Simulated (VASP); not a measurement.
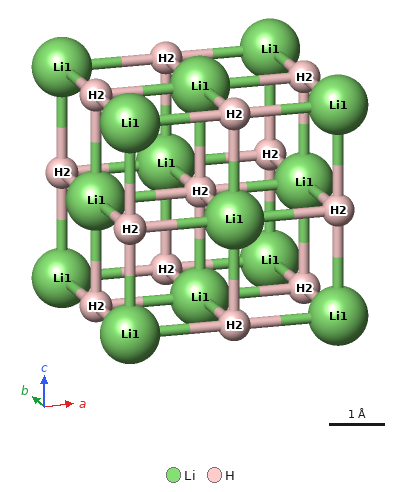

Figure 1. The structure as given in the input (ball-and-stick view of the cell 4 times as large as that of the calculation, set on its symmetry axes, seen slightly off an axis; atoms are numbered from 1 in the order of the input). An atom can appear more than once, as a periodic image.

## LiH: band-structure calculation

- system: LiH (Fm-3m, 2 atoms in the cell)
- method: DFT, r2SCAN, plane waves, PAW (VASP 6.6.1)

The structure was built on a prototype by a generator. The geometry comes from this level: r2SCAN (a point of a series of strains).

**OSZICAR**
```
N       E                     dE             d eps       ncg     rms          rms(c)
DAV:   1    -0.219141946792E+01   -0.21914E+01   -0.13428E+03   854   0.392E+02
DAV:   2    -0.734736247678E+01   -0.51559E+01   -0.51261E+01  1191   0.598E+01
DAV:   3    -0.740991783269E+01   -0.62555E-01   -0.62535E-01  1010   0.566E+00
DAV:   4    -0.741029945897E+01   -0.38163E-03   -0.38157E-03  1208   0.366E-01
DAV:   5    -0.741030329937E+01   -0.38404E-05   -0.38404E-05  1049   0.248E-02    0.273E+00
DAV:   6    -0.688036383313E+01    0.52994E+00   -0.16349E-01  1048   0.265E+00    0.161E+00
DAV:   7    -0.681669434006E+01    0.63669E-01   -0.19316E-01   868   0.205E+00    0.287E-01
DAV:   8    -0.681712891798E+01   -0.43458E-03   -0.62983E-03   996   0.541E-01    0.120E-01
DAV:   9    -0.681761611753E+01   -0.48720E-03   -0.10575E-03  1015   0.233E-01    0.221E-02
DAV:  10    -0.681760982559E+01    0.62919E-05   -0.48410E-05   972   0.538E-02    0.317E-03
DAV:  11    -0.681760950455E+01    0.32104E-06   -0.16939E-06  1120   0.129E-02    0.543E-04
DAV:  12    -0.681760912290E+01    0.38165E-06   -0.54695E-08  1092   0.174E-03    0.311E-04
DAV:  13    -0.681760918443E+01   -0.61528E-07   -0.23785E-09   576   0.400E-04
   1 F= -.68176092E+01 E0= -.68176092E+01  d E =0.000000E+00
       N       E                     dE             ncg
DAV:   1    -0.556284709497E+03   -0.17113E+04      126
DAV:   2    -0.602705308999E+03   -0.46421E+02      162
DAV:   3    -0.603358098724E+03   -0.65279E+00      156
DAV:   4    -0.603360097601E+03   -0.19989E-02      210
DAV:   5    -0.603360100689E+03   -0.30875E-05      155
DAV:   6    -0.603360100718E+03   -0.29279E-07      195
```

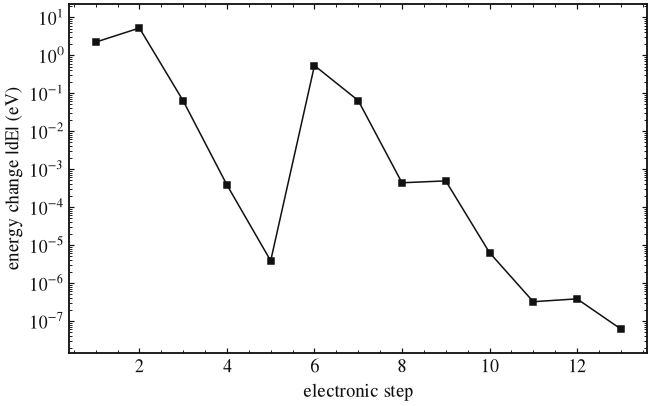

Figure 2. Convergence of the self-consistent field: energy change |dE| against the electronic step. It takes 13 electronic steps. The density is held fixed in the first few steps, and dE rises again when its update begins.

**Parts of OUTCAR**
```
k-points           NKPTS =     47   k-points in BZ     NKDIM =     47   number of bands    NBANDS=      9

   NELECT =       4.0000    total number of electrons

   dimension x,y,z NGX =    24 NGY =   24 NGZ =   24
   dimension x,y,z NGXF=    48 NGYF=   48 NGZF=   48

  energy-cutoff  :      520.00
  volume of cell :       16.07
      direct lattice vectors                 reciprocal lattice vectors
     0.000000000  2.002994841  2.002994841    -0.249626205  0.249626205  0.249626205
     2.002994841  0.000000000  2.002994841     0.249626205 -0.249626205  0.249626205
     2.002994841  2.002994841  0.000000000     0.249626205  0.249626205 -0.249626205

 k-points in reciprocal lattice and weights: KPOINTS created by Atomic Simulation Env
   0.00000000  0.00000000  0.00000000       0.001
   0.10000000  0.00000000  0.00000000       0.008
   0.20000000  0.00000000  0.00000000       0.008
   0.30000000  0.00000000  0.00000000       0.008
   0.40000000  0.00000000  0.00000000       0.008
   0.50000000  0.00000000  0.00000000       0.004
   0.10000000  0.10000000  0.00000000       0.006
   0.20000000  0.10000000  0.00000000       0.024
   0.30000000  0.10000000  0.00000000       0.024
   0.40000000  0.10000000  0.00000000       0.024
   0.50000000  0.10000000  0.00000000       0.024
  -0.40000000  0.10000000  0.00000000       0.024
  -0.30000000  0.10000000  0.00000000       0.024
  -0.20000000  0.10000000  0.00000000       0.024
  -0.10000000  0.10000000  0.00000000       0.012
   0.20000000  0.20000000  0.00000000       0.006
   0.30000000  0.20000000  0.00000000       0.024
   0.40000000  0.20000000  0.00000000       0.024
   0.50000000  0.20000000  0.00000000       0.024
  -0.40000000  0.20000000  0.00000000       0.024
  -0.30000000  0.20000000  0.00000000       0.024
  -0.20000000  0.20000000  0.00000000       0.012
   0.30000000  0.30000000  0.00000000       0.006
   0.40000000  0.30000000  0.00000000       0.024
   0.50000000  0.30000000  0.00000000       0.024
  -0.40000000  0.30000000  0.00000000       0.024
  -0.30000000  0.30000000  0.00000000       0.012
   0.40000000  0.40000000  0.00000000       0.006
   0.50000000  0.40000000  0.00000000       0.024
  -0.40000000  0.40000000  0.00000000       0.012
   0.50000000  0.50000000  0.00000000       0.003
   0.30000000  0.20000000  0.10000000       0.024
   0.40000000  0.20000000  0.10000000       0.048
   0.50000000  0.20000000  0.10000000       0.048
  -0.40000000  0.20000000  0.10000000       0.024
   0.40000000  0.30000000  0.10000000       0.024
   0.50000000  0.30000000  0.10000000       0.048
  -0.40000000  0.30000000  0.10000000       0.048
  -0.30000000  0.30000000  0.10000000       0.048
  -0.20000000  0.30000000  0.10000000       0.024
   0.50000000  0.40000000  0.10000000       0.024
  -0.40000000  0.40000000  0.10000000       0.048
  -0.30000000  0.40000000  0.10000000       0.024
  -0.40000000  0.50000000  0.10000000       0.012
  -0.40000000  0.40000000  0.20000000       0.024
  -0.30000000  0.40000000  0.20000000       0.024
  -0.30000000  0.50000000  0.20000000       0.012

 E-fermi :   0.0541

 k-point     1 :       0.0000    0.0000    0.0000
  band No.  band energies     occupation
      1     -45.9096      2.00000
      2      -5.6307      2.00000
      3      17.4878      0.00000
      4      19.2414      0.00000
      5      19.2414      0.00000
      6      19.2420      0.00000
      7      23.6701      0.00000
      8      23.6701      0.00000
      9      23.6703      0.00000

 k-point     2 :       0.1000    0.0000    0.0000
  band No.  band energies     occupation
      1     -45.9055      2.00000
      2      -5.4505      2.00000
      3      15.7091      0.00000
      4      18.2285      0.00000
      5      18.7871      0.00000
      6      18.7876      0.00000
      7      23.4408      0.00000
      8      24.6511      0.00000
      9      24.6513      0.00000

 k-point     3 :       0.2000    0.0000    0.0000
  band No.  band energies     occupation
      1     -45.8942      2.00000
      2      -4.9248      2.00000
      3      12.1797      0.00000
      4      16.8937      0.00000
      5      18.1056      0.00000
      6      18.1061      0.00000
      7      24.4372      0.00000
      8      24.4374      0.00000
      9      24.4894      0.00000

 k-point     4 :       0.3000    0.0000    0.0000
  band No.  band energies     occupation
      1     -45.8802      2.00000
      2      -4.1209      2.00000
      3       8.8847      0.00000
      4      15.7670      0.00000
      5      17.7428      0.00000
      6      17.7433      0.00000
      7      22.1279      0.00000
      8      22.1281      0.00000
      9      26.1929      0.00000

 k-point     5 :       0.4000    0.0000    0.0000
  band No.  band energies     occupation
      1     -45.8689      2.00000
      2      -3.2494      2.00000
      3       6.4563      0.00000
      4      15.0327      0.00000
      5      17.7984      0.00000
      6      17.7990      0.00000
      7      20.4111      0.00000
      8      20.4111      0.00000
      9      28.1524      0.00000

 [... the levels of 41 k-points are left out ...]

 k-point    47 :      -0.3000    0.5000    0.2000
  band No.  band energies     occupation
      1     -45.8507      2.00000
      2      -0.4002      2.00000
      3       4.9335      0.00000
      4       6.8264      0.00000
      5      12.6588      0.00000
      6      19.2096      0.00000
      7      22.7082      0.00000
      8      28.4405      0.00000
      9      29.9693      0.00000

  Total       -0.0535787     -0.0535787     -0.0535787      0.0000000     -0.0000000      0.0000000
  in kB       -5.3411299     -5.3411299     -5.3411299      0.0000000     -0.0000000      0.0000000
  external PRESSURE =      -5.3411299 kB  Pullay stress =       0.0000000 kB

 POSITION                                       TOTAL-FORCE (eV/Angst)
 -----------------------------------------------------------------------------------
      0.00000      0.00000      0.00000         0.000000     -0.000000     -0.000000
      2.00299      2.00299      2.00299        -0.000000      0.000000      0.000000
 -----------------------------------------------------------------------------------
    total drift:                                0.000000     -0.000000     -0.000000

  FREE ENERGIE OF THE ION-ELECTRON SYSTEM (eV)
  ---------------------------------------------------
  free  energy   TOTEN  =        -6.8176091844 eV

  energy  without entropy=       -6.8176091844  energy(sigma->0) =       -6.81760918
```

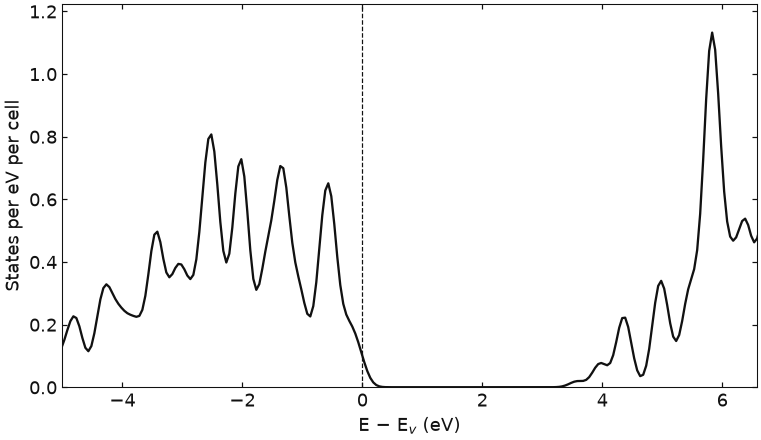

Figure 3. Density of states (the curve is built from the levels of the k mesh with Gaussians 0.3 eV wide, which also blur the band edges), with energies from the valence-band top. There is a gap of 3.58 eV on the k-point mesh. Small ripples come from the finite k-point mesh.

This output came from the following input.

**INCAR**
```
ENCUT = 520.000000
SIGMA = 0.010000
EDIFF = 1.00e-07
ALGO = Normal
METAGGA = R2SCAN
PREC = Accurate
IBRION = -1
ISIF = 2
ISMEAR = 0
NBANDS = 9
NELM = 120
NSW = 0
LASPH = .TRUE.
LCHARG = .TRUE.
LELF = .TRUE.
LWAVE = .FALSE.
LREAL = .FALSE.
```

**KPOINTS**
```
KPOINTS created by Atomic Simulation Environment
0
Gamma
10 10 10
0 0 0
```

**KPOINTS_OPT**
```
special points
7
Reciprocal
0.0000000000 0.0000000000 0.0000000000 1
0.5000000000 0.0000000000 0.5000000000 1
0.6250000000 0.2500000000 0.6250000000 1
0.3750000000 0.3750000000 0.7500000000 1
0.5000000000 0.5000000000 0.5000000000 1
0.5000000000 0.2500000000 0.7500000000 1
0.0000000000 0.5000000000 0.5000000000 1
```

**POSCAR**
```
Li H
 1.0000000000000000
     0.0000000000000000    2.0029948411000000    2.0029948411000000
     2.0029948411000000    0.0000000000000000    2.0029948411000000
     2.0029948411000000    2.0029948411000000    0.0000000000000000
 Li  H
   1   1
Cartesian
  0.0000000000000000  0.0000000000000000  0.0000000000000000
  2.0029948411000000  2.0029948411000000  2.0029948411000000
```

Launch command:
```bash
mpirun -np 1 vasp_std
```

**Results in brief**

- outcome: converged
- space group (tolerance 0.01 Å): Fm-3m (225)
- electrons treated: 4
- free energy: −6.8176 eV
- Fermi energy: 0.054 eV
- band gap: 3.58 eV
- pressure: −0.53 GPa
- largest force (length of the vector): under 0.001 eV/Å
- hardware: 1 CPU thread, shared host
- wall time: 18 s
- peak memory: 0.14 GiB

Hardware used: one MPI rank of Intel Xeon Platinum 8488C. The machine was shared with other jobs.
